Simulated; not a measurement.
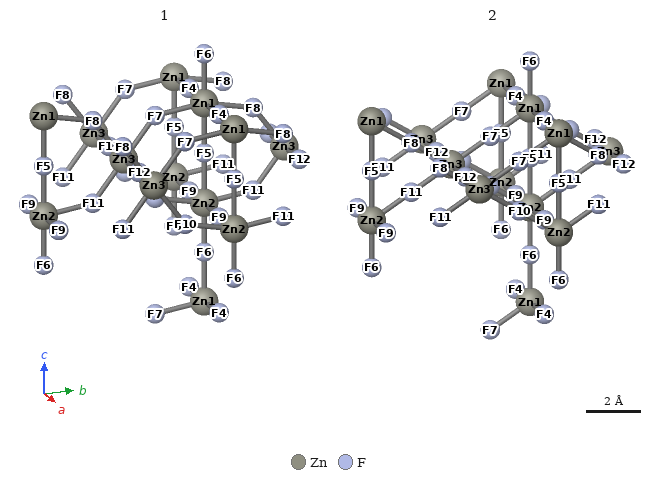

Two geometries of solid ZnF$_{3}$ (a generated structure, set up in Pmmm) (coarse preliminary run), drawn at one scale. One is the start of a relaxation, the other its converged end. A ball-and-stick model of the atoms within 5.8 Å of the atom that moves most (axes of the cell of the calculation), seen slightly off an axis.

The calculation used DFT PBE, scalar-relativistic, plane waves, PAW. (plane-wave cutoff 420 eV; k-point mesh 6 × 4 × 2; occupations gaussian; smearing width 0.1 eV; collinear spin; cell and atoms relaxed; force threshold 0.04 eV/Å; at most 70 steps)

Which one is relaxed?

Answer. Structure 1 is the relaxed one. After 8 accepted moves (10 points after the start) the energy has fallen by 524 meV per atom. The largest force component goes from 5.3 to 0.0056 eV/Å. Pressure: 28.99 GPa at the start and 0.22 GPa at the end. The SCF was repeated twice at an unchanged geometry on a basis and grid sized afresh for the cell, which shifted the energy by 6.6 meV per atom at most. The largest moves relative to the cell, 0.72 Å, are those of F7, F8, F10 and F11. F10 goes along [0 −2 −3]. Largest moves by element: F 0.72 Å, Zn 0.04 Å. The volume changes by +8.0 %, with a 3.705 → 3.852 Å (+4.0 %), b 6.230 → 6.314 Å (+1.4 %), c 7.554 → 7.742 Å (+2.5 %). Some distances before and after: Zn3–F10 1.833 → 2.027 Å, Zn1–F7 1.833 → 1.959 Å, Zn1–F6 1.844 → 1.926 Å, Zn1–F4 1.852 → 1.927 Å. Among the angles between lasting bonds that change: F10–Zn2–F11 116.4° → 160.6°, Zn2–F10–Zn3 180.0° → 136.9°, F7–Zn3–F10 63.6° → 105.6°. The space group stays Pmmm (No. 47). The program noted that the starting moments weren't kept.

Limits of the set-up: the k-point mesh may be coarse for a cell with partly filled bands.

Cost: the PBE cell relaxation behind this (12 atoms in its input) needed 12 min of wall time on one thread of Intel Xeon Platinum 8488C (Sapphire Rapids), with a peak memory of 0.76 GiB. Command: `dft run input.yaml --threads 1 --pin off --max-ram 2560MiB --backend cpu --events-out ev --progress --plain --runs-dir out`. The host was shared, and the program was a development build.
